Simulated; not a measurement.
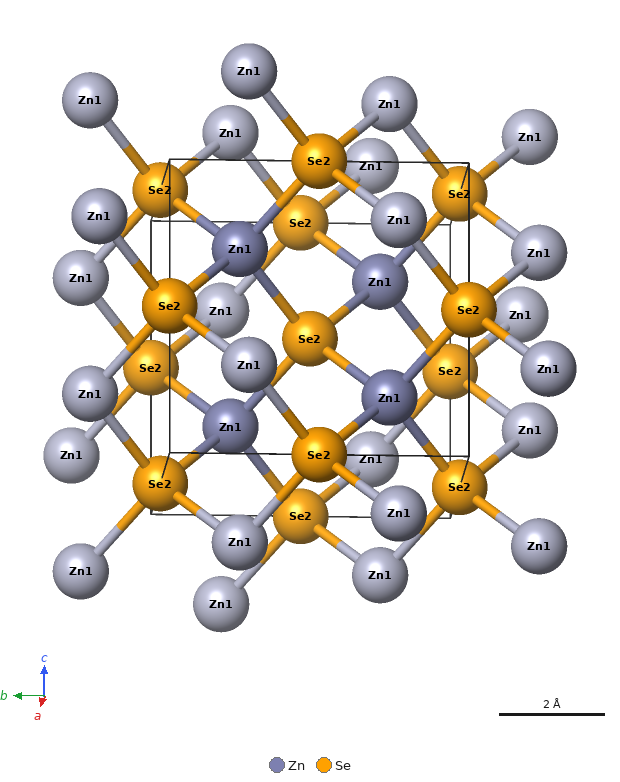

The structure as given in the input (ball-and-stick view of the cell 4 times as large as that of the calculation, set on its symmetry axes, seen at an oblique angle; neighbours outside the cell are drawn fainter; atoms are numbered from 1 in the order of the input). An atom can appear more than once, as a periodic image.

## Geometry relaxation, with input and output: ZnSe

System: ZnSe (F-43m, 2 atoms in the cell).
Method: DFT PBE, scalar-relativistic, plane waves, PAW, no spin polarisation.

The structure was made by a generator, so it may or may not be a known phase. Figures and captions count atoms from 1; the log counts them from 0 in places.

### The input
```yaml
crystal:
  lattice:
    - [0.0, 2.8663936917, 2.8663936917]
    - [2.8663936917, 0.0, 2.8663936917]
    - [2.8663936917, 2.8663936917, 0.0]
  atoms:
    - { symbol: Zn, position: [0.75, 0.75, 0.75] }
    - { symbol: Se, position: [0.5, 0.5, 0.5] }
basis:
  ecutwfc: 420
kpoints:
  mp_grid: { grid: [8, 8, 8] }
hamiltonian:
  xc: pbe
scf:
  occupations: { method: gaussian, width: 0.02 }
output:
  forces: true
  stress: true
  eigenvalues: true
  write_density: true
  write_potential: true
  elf: true
  volumetric_format: npy
relax:
  adjacent_minimum: "off"
  f_tol: 0.01
  max_steps: 80
  cell: { stress_tol: 0.05 }
```

Hardware: 1 thread of Arm Neoverse V1, 24 GiB of memory available, shared host.

Run as:
```bash
dft run input.yaml --threads 1 --pin off --max-ram 2560MiB --backend cpu --events-out ev --progress --plain --runs-dir out
```

### Log
```
Engine: dft, aarch64-unknown-linux-gnu
Pseudopotentials: kind: paw
Pseudopotential: Zn, paw, valence charge 12, recommended cutoff 420 eV (normal), Zn.paw
Pseudopotential: Se, paw, valence charge 16, recommended cutoff 420 eV (normal), Se.paw
Functional definition: PBE
  parameter kappa = 0.804
  parameter beta = 0.06672455060314922
  exchange = pbe_x(kappa = kappa, mu = beta*pi^2/3)
  correlation = pbe_c(beta = beta)
Crystal: 2 atoms, lattice volume = 47.102 Å³
Basis set: ecut = 420 eV, 941 PW (Γ), exchange–correlation on 60×60×60 points (8 copies of the dense FFT grid, shifted against one another)
Bands: 18, of which v1, the nominal top of the filled ones, is band 14 counted from 1 (13 counted from 0)
Symmetry: 24 space group operations
Space group: F-43m (ITA 216), of the structure as read, at distance tolerance 3.6e-5 Å
k-points: 29 of 512 (time reversal used)
Non-local potential: Zn, projectors of the file, l = 0: 2, l = 1: 2, l = 2: 3, l = 3: 1
Non-local potential: Se, projectors of the file, l = 0: 2, l = 1: 2, l = 2: 3, l = 3: 1
PAW form: soft (Blöchl's): semilocal exchange-correlation on the pseudo side does not see the compensation charge
PAW one-centre angular grid: Zn, 590 points (default); XC on 64 Gauss nodes
PAW one-centre angular grid: Se, 590 points (default); XC on 64 Gauss nodes
Initial density: superposition of atomic densities (neutral atoms: chi_scale 0, normalization atom), corrected by the library's trained network
Initial wavefunctions: pseudopotential atomic-orbital guess
Functional: x = pbe(κ = 0.804, μ = 0.2195149727645171), c = pbe(β = 0.06672455060314922)
SCF iter   1: F=—  HF=-8789.536557 eV  |F-HF|=—  |Δ(HF+E_count)|=         —  Δρ=7.92e-4  dr2=4.93e-4  ethr=1.77e-3  ⟨swp⟩=6.0  Hψ=2660  notcnv=0
preconditioner: auto → none  [insulator: Δε(μ)=1.145 eV  Ē_g=11.753 eV  σ=0.020 eV  W_gap=1.00  n_scr=14 (ndim 8)  ℏωp=23.0 eV  f_vac=0.127  D(μ)=0.00/eV (n_scr^D=0)  ε∞_Penn≈4.8]
SCF iter   2: F=—  HF=-8789.536321 eV  |F-HF|=—  |Δ(HF+E_count)|=   2.36e-4  Δρ=4.02e-4  dr2=3.96e-5  ethr=1.76e-6  ⟨swp⟩=2.1  Hψ=1053  notcnv=0
SCF iter   3: F=—  HF=-8789.536347 eV  |F-HF|=—  |Δ(HF+E_count)|=   2.63e-5  Δρ=1.84e-4  dr2=1.07e-5  ethr=1.42e-7  ⟨swp⟩=2.0  Hψ=754  notcnv=0
SCF iter   4: F=—  HF=-8789.536350 eV  |F-HF|=—  |Δ(HF+E_count)|=   2.57e-6  Δρ=7.74e-5  dr2=1.26e-6  ethr=3.83e-8  ⟨swp⟩=2.0  Hψ=754  notcnv=0
iter 5 did not close the SCF: its close was put off for the readings that it lacked (scf_convergence_deferred on its scf_iter line)
SCF iter   5: F=-8789.536355 eV  HF=-8789.536355 eV  |F-HF|=7.41e-8  |Δ(HF+E_count)|=   5.01e-6  Δρ=8.33e-6  dr2=2.90e-8  ethr=4.51e-9  ⟨swp⟩=2.0  Hψ=784  notcnv=0
SCF iter   6: F=-8789.536355 eV  HF=-8789.536355 eV  |F-HF|=1.98e-9  |Δ(HF+E_count)|=   9.09e-8  Δρ=2.84e-6  dr2=2.91e-9  ethr=1.04e-10  ⟨swp⟩=5.1  Hψ=3047  notcnv=0
SCF 1 converged in 6 iterations: F = -8789.536355 eV  dr2 = 2.91e-9
  greatest PAW one-centre occupation: 1.000 electrons in one spin orbital (limit 2), on the Se atom at site 1 (counted from 0), in its partial waves of l = 2
relax step   1: F+E_penalty+E_count = -8789.53635488 eV  Δ(F+E_penalty+E_count) = +0.000e0 eV  max|allowed force component| = 1.573e-16 eV/Å  Δτ_max = 0.0000 Å  P = +0.002 GPa  Ω = 47.102 Å³  (6 SCF iters, dr2 threshold 1.00e-7 eV, accepted)
Initial density: handed on by an earlier stage of this run
Initial wavefunctions: pseudopotential atomic-orbital guess (no wavefunctions were taken with the density)
iter 1 solved again at ethr=6.58e-8 eV; its pass at ethr=3.10e-3 eV (dr2=1.84e-5 eV) is discarded
SCF iter   1: F=—  HF=-8789.536352 eV  |F-HF|=—  |Δ(HF+E_count)|=         —  Δρ=2.93e-6  dr2=3.22e-9  ethr=6.58e-8  ⟨swp⟩=2.7  Hψ=3860  notcnv=0
eigensolver tolerance schedule: the retry pair's looser diagonalisation over-reported the residual by 5718.58 of it (diagonalisation noise at 0.14 of the residual, at the tolerance the schedule requests for it); recorded, not acted on — ethr = c·dr2/N_el stays at c = 1.0e-1
preconditioner: auto → none  [insulator: Δε(μ)=1.153 eV  Ē_g=11.748 eV  σ=0.020 eV  W_gap=1.00  n_scr=14 (ndim 8)  ℏωp=23.0 eV  f_vac=0.126  D(μ)=0.00/eV (n_scr^D=0)  ε∞_Penn≈4.8]
SCF iter   2: F=—  HF=-8789.536355 eV  |F-HF|=—  |Δ(HF+E_count)|=   3.28e-6  Δρ=7.74e-7  dr2=3.21e-10  ethr=1.15e-11  ⟨swp⟩=2.3  Hψ=953  notcnv=0
SCF iter   3: F=—  HF=-8789.536355 eV  |F-HF|=—  |Δ(HF+E_count)|=  9.86e-10  Δρ=5.05e-7  dr2=1.02e-10  ethr=1.15e-12  ⟨swp⟩=2.0  Hψ=783  notcnv=0
SCF iter   4: F=-8789.536355 eV  HF=-8789.536355 eV  |F-HF|=1.82e-11  |Δ(HF+E_count)|=  5.18e-10  Δρ=1.72e-7  dr2=1.14e-11  ethr=1.00e-12  ⟨swp⟩=4.0  Hψ=2573  notcnv=0
SCF 2 converged in 4 iterations: F = -8789.536355 eV  dr2 = 1.14e-11
relax step   2: F+E_penalty+E_count = -8789.53635488 eV  Δ(F+E_penalty+E_count) = -1.781e-9 eV  max|allowed force component| = 1.457e-16 eV/Å  Δτ_max = 0.0000 Å  P = +0.002 GPa  Ω = 47.102 Å³  stress off target by 2.02e-3 GPa  SCF on the basis re-selected at this cell (its energy is not comparable with the rows above)  (4 SCF iters)
```

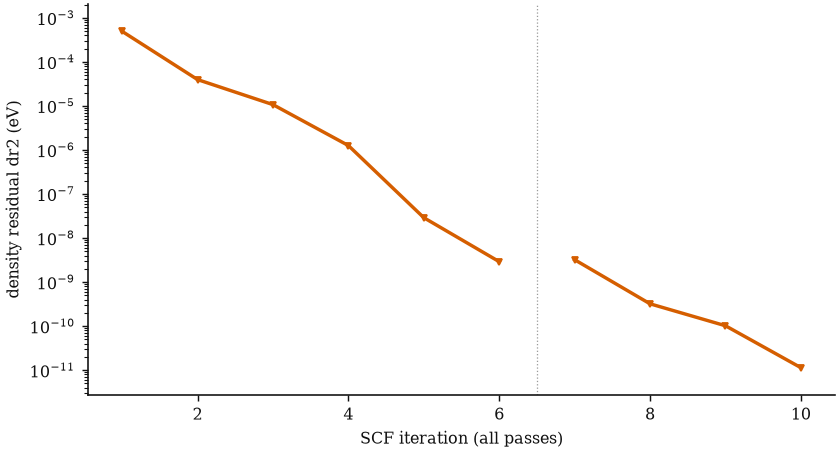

Convergence of the self-consistent field: density residual dr2 against the SCF iteration. The dotted lines part the SCF passes of the relaxation: geometry steps, rejected trials and re-solves on a re-selected basis. The passes take 6 and 4 iterations.

```
basis re-selected at this cell: Δ(F+E_penalty+E_count) = -1.781e-9 eV, ΔP = +0.000 GPa vs the last step (what re-selecting the basis moved, of the pressure what is left beyond the Pulay correction that the steps carried, after the strain that the cell walked since its last selection, with what the two solves' SCF thresholds leave and, on support functions, any second-order correction that the steps lacked; it is no measure of the basis error at this ecutwfc). This SCF's stress stands 2.02e-3 GPa from its target on what of the cell is left free (relax.cell.stress_tol is 5.00e-2 GPa) and its largest allowed force component is 1.46e-16 eV/Å (relax.f_tol is 1.00e-2 eV/Å): within both
SCF converged after 4 iterations
Free energy (F): -8789.536355 eV
Harris-Foulkes:  -8789.536355 eV  (|F-HF|=1.82e-11)
Internal energy: -8789.536355 eV  (E = F + TS)
E sigma→0 (E₀):  -8789.536355 eV
Fermi energy:    6.893254 eV
--- Per-component energies (eV) ---
  E_band       = -391.750449
  E_kinetic    = 249.335817
  E_local      = -4442.293377  (includes V_loc(G=0)·N_el)
  E_nonlocal   = 18.692328
  E_hartree    = 2055.532166
  E_xc         = -241.028000
  E_vxc        = -149.653501  (∫ρ·V_xc dr)
  E_paw        = -3739.771283  (= ΣΔE_a)
  E_vpaw       = -178.895239  (= ΣTr[D̂ρ^β])
  E_aug_tail   = -0.000934  (compensation charges beyond the density's cutoff)
  E_ewald      = -2690.003072
  E_smearing   = -0.000000  (= −TS)
  E_closure    = 0.000000  (closes the sum)
  Σ components = -8789.536355   (vs F -8789.536355, Δ=0.00e0)
--- Forces (eV/Å), atoms counted from 1 ---
  atom   1  Zn    -0.00000000     0.00000000     0.00000000
  atom   2  Se     0.00000000    -0.00000000    -0.00000000
  max |Σ_I F_I| component: 1.90e-16 eV/Å
--- Stress (GPa, compression-positive) ---
        0.002022       0.000000      -0.000000
       -0.000000       0.002022       0.000000
       -0.000000       0.000000       0.002022
  P = ⅓ Tr σ = 0.0020 GPa (0.020 kbar)
--- Band table (eV; the first three rows and the last of 29) ---
  k-point 0: bands = ["-40.4649", "-40.4649", "-40.4649", "-40.4611", "-40.4611", "-6.7309", "-0.1048", "-0.1048", "-0.1048", "0.2357", "0.2357", "6.3168", "6.3168", "6.3168", "7.4693", "12.1360", "12.1360", "12.1360"]
  k-point 1: bands = ["-40.4649", "-40.4649", "-40.4649", "-40.4611", "-40.4611", "-6.6368", "-0.0960", "-0.0902", "-0.0902", "0.2345", "0.2345", "5.0215", "6.1744", "6.1744", "8.4642", "12.0519", "12.3783", "12.3783"]
  k-point 2: bands = ["-40.4649", "-40.4648", "-40.4648", "-40.4611", "-40.4611", "-6.3935", "-0.0580", "-0.0580", "-0.0377", "0.2359", "0.2359", "3.3589", "5.8685", "5.8685", "8.9744", "12.7458", "12.7458", "12.7856"]
  k-point 28: bands = ["-40.4649", "-40.4648", "-40.4646", "-40.4611", "-40.4610", "-5.7472", "0.0101", "0.0849", "0.2081", "0.2098", "0.5091", "1.7987", "3.6947", "3.8125", "11.7100", "11.8002", "13.2095", "14.0332"]
--- Relaxed structure (1 steps of the walk, 1 accepted, 1 SCFs on fresh bases) ---
  F+E_penalty+E_count = -8789.53635488 eV   max|allowed force component| = 1.457e-16 eV/Å   (the final SCF, on the basis selected at the relaxed cell)
  cell:  # Å, volume = 47.1018 Å³
    - [0.0, 2.8663936917, 2.8663936917]
    - [2.8663936917, 0.0, 2.8663936917]
    - [2.8663936917, 2.8663936917, 0.0]
  atoms:
    - { symbol: Zn, position: [0.7499999999999999, 0.7499999999999999, 0.7499999999999999] }
    - { symbol: Se, position: [0.5, 0.5, 0.5] }
```

### Trajectory as extended XYZ (Å, eV, eV/Å), 2 frames, from step=1 to step=2
```
2
Lattice="0.0000 2.8664 2.8664 2.8664 0.0000 2.8664 2.8664 2.8664 0.0000" Properties=species:S:1:pos:R:3:forces:R:3 step=1 energy=-8789.53636 pressure_GPa=0.00
Zn    4.2996    4.2996    4.2996    0.0000   0.0000   0.0000
Se    2.8664    2.8664    2.8664    0.0000   0.0000   0.0000
2
Lattice="0.0000 2.8664 2.8664 2.8664 0.0000 2.8664 2.8664 2.8664 0.0000" Properties=species:S:1:pos:R:3:forces:R:3 step=2 energy=-8789.53636 pressure_GPa=0.00
Zn    4.2996    4.2996    4.2996    0.0000   0.0000   0.0000
Se    2.8664    2.8664    2.8664    0.0000   0.0000   0.0000
```

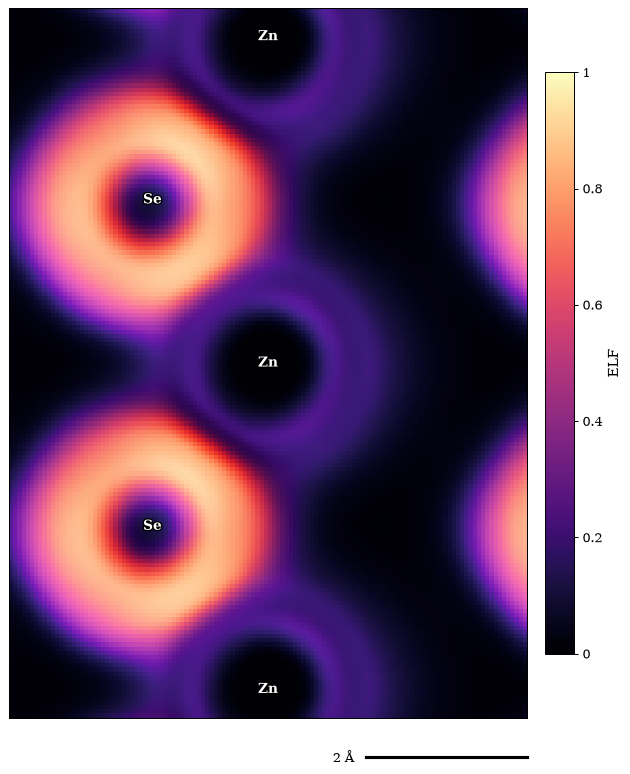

Electron localisation function on the (101) plane of the conventional cell. Atoms in the plane: Zn and Se. Zn–Se (2.48 Å): the ELF is about 0.60 at the midpoint. The plotted fields are those of the smooth pseudo-waves, so they aren't physical inside the PAW spheres.

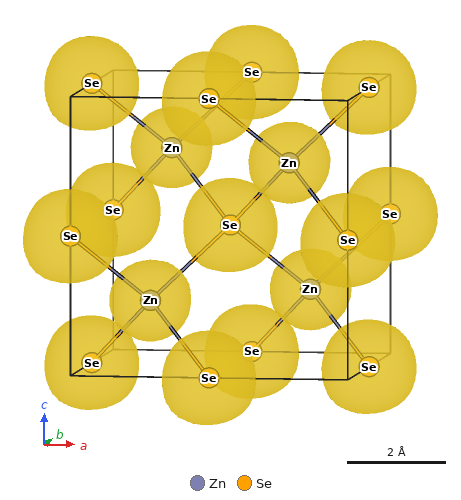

Isosurface of the valence pseudo-density at 0.6 e/Å³ (yellow), seen at an oblique angle. Sticks mark near contacts. The outline is the cell set on symmetry axes. At this value the density breaks into separate islands; it holds about 80 % of the electrons treated as valence. It is pinched off along the Zn–Se (2.48 Å) contacts. On the grid the lowest density along these lines, outside the cores, is 0.41 e/Å³ (Zn–Se, 2.48 Å).

### Results in brief

| quantity | value |
| --- | --- |
| outcome | converged |
| space group (tolerance 0.01 Å) | F-43m (216) |
| electrons treated | 28 |
| free energy | −8789.5364 eV |
| Fermi energy | 6.893 eV |
| gap on the k-point mesh | 1.15 eV |
| pressure | 0.00 GPa |
| final volume | 47.10 Å³ |
| largest force (length of the vector) at the end | under 0.001 eV/Å |
| final cell | a = 4.054 Å, b = 4.054 Å, c = 4.054 Å, α = 60.00°, β = 60.00°, γ = 60.00° |
| wall time | 5.6 s |
| peak memory | 0.33 GiB |
